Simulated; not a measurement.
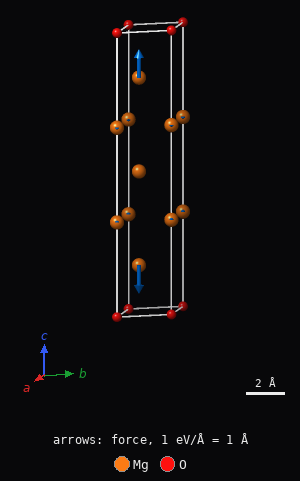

Starting geometry of a crystal of Mg₅O (a generated structure, set up in P-6m2) (coarse preliminary run) with the computed forces as blue arrows. The picture is a ball-and-stick view of the cell of the calculation, seen slightly off an axis.

Level of theory: DFT PBE, scalar-relativistic, plane waves, PAW.

The input:
```yaml
crystal:
  lattice:
    - [3.07013435, 0.0, 0.0]
    - [-1.53506718, 2.65881434, 0.0]
    - [0.0, 0.0, 15.36260245]
  atoms:
    - { symbol: Mg, position: [0.66666667, 0.33333333, 0.16976275] }
    - { symbol: Mg, position: [0.0, 0.0, 0.33336717] }
    - { symbol: Mg, position: [0.66666667, 0.33333333, 0.5] }
    - { symbol: Mg, position: [0.0, 0.0, 0.66663283] }
    - { symbol: Mg, position: [0.66666667, 0.33333333, 0.83023725] }
    - { symbol: O, position: [0.0, 0.0, 0.0], spin: 1.0 }
basis:
  ecutwfc: 420
kpoints:
  mp_grid: { grid: [6, 6, 1] }
hamiltonian:
  xc: pbe
scf:
  occupations: { method: gaussian, width: 0.1 }
  lower_state_search: "off"
output:
  forces: true
  stress: true
  eigenvalues: true
  populations: true
magnetization:
  spin_polarized: true
relax:
  adjacent_minimum: "off"
  f_tol: 0.04
  max_steps: 70
  cell: { stress_tol: 0.4 }
```

Launched with:
```bash
dft run input.yaml --threads 1 --pin off --max-ram 2560MiB --backend cpu --events-out ev --progress --plain --runs-dir out
```

> Is this structure relaxed? If not, where do the atoms go?

It isn't relaxed: the largest force vector, on Mg atoms, is 1.56 eV/Å. The atoms end up moving mostly along the starting forces (cosine between the two patterns 0.85). Over 9 accepted moves (10 points after the start) the energy falls by 941 meV per atom. Largest force component: 1.6 eV/Å at the start, 0.0055 eV/Å at the end. Pressure: 0.06 GPa at the start and −0.08 GPa at the end. At 1 point the geometry stayed and the basis and grid were re-selected for the new cell (energy shift of 0.5 meV per atom at most each time). The largest moves relative to the cell, 0.93 Å, are those of Mg1 and Mg5. Mg1 goes along −c. O stays in place. Cell: a = b 3.070 → 3.098 Å (+0.9 %), c 15.363 → 13.269 Å (−13.6 %). Volume −12.1 %. Some distances before and after: Mg1–Mg5 5.216 → 2.644 Å, Mg1–O6 3.153 → 2.224 Å. New near contacts form: Mg1–O6 (3.15 → 2.22 Å), Mg5–O6 (3.15 → 2.22 Å). The space group stays P-6m2 (No. 187). The program noted that the starting moments weren't kept.

Run time: the PBE cell relaxation behind this (6 atoms in its input) needed 89 s of wall time on one thread of Intel Xeon Platinum 8259CL (Skylake/Cascade Lake), with a peak memory of 0.43 GiB. The host was shared with other jobs. The program was a development build.
